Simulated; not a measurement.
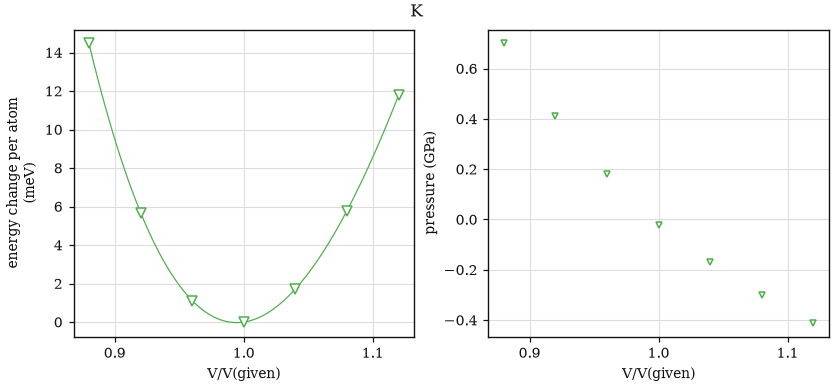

Figure. Energy change per atom and pressure against V/V(given) for K, space group Fm-3m (No. 225).

V(given) is 64.70 Å³/atom.

A third-order Birch–Murnaghan fit gives V0 = 64.35 Å³/atom, B0 = 4.48 GPa and B′ = 3.8. The energy change per atom is 14.47 meV at V/V(given) 0.88 and 11.78 meV at 1.12; the lowest computed point is at V/V(given) 1.00 (0.00 meV), in a single well. The pressure falls from 0.70 GPa at V/V(given) 0.88 to −0.41 GPa at 1.12, and changes sign near 1.00.

Computed with an electronic-structure code: plane-wave DFT, scalar-relativistic PAW made under PBE with cores redone for the functional, no dispersion; the given relaxed cell is scaled uniformly, energy at zero smearing counts from the unscaled cell, pressure at the given Fermi-Dirac smearing is positive in compression. Level: LDA, no spin polarisation.

| setting | value |
| --- | --- |
| wave cutoff | 420 eV |
| smearing width | 0.1 eV |
| k mesh | 10×10×10 |

Cell as given: a = 4.506 Å, b = 4.506 Å, c = 4.506 Å, α = 60.00°, β = 60.00°, γ = 60.00°; 1 atom.

Cost: 7 timed runs behind this needed 0.74 to 1.2 s of wall time each (median 0.98 s), on 2 threads of Arm Neoverse V1. The hosts were shared, and the program was a development build.
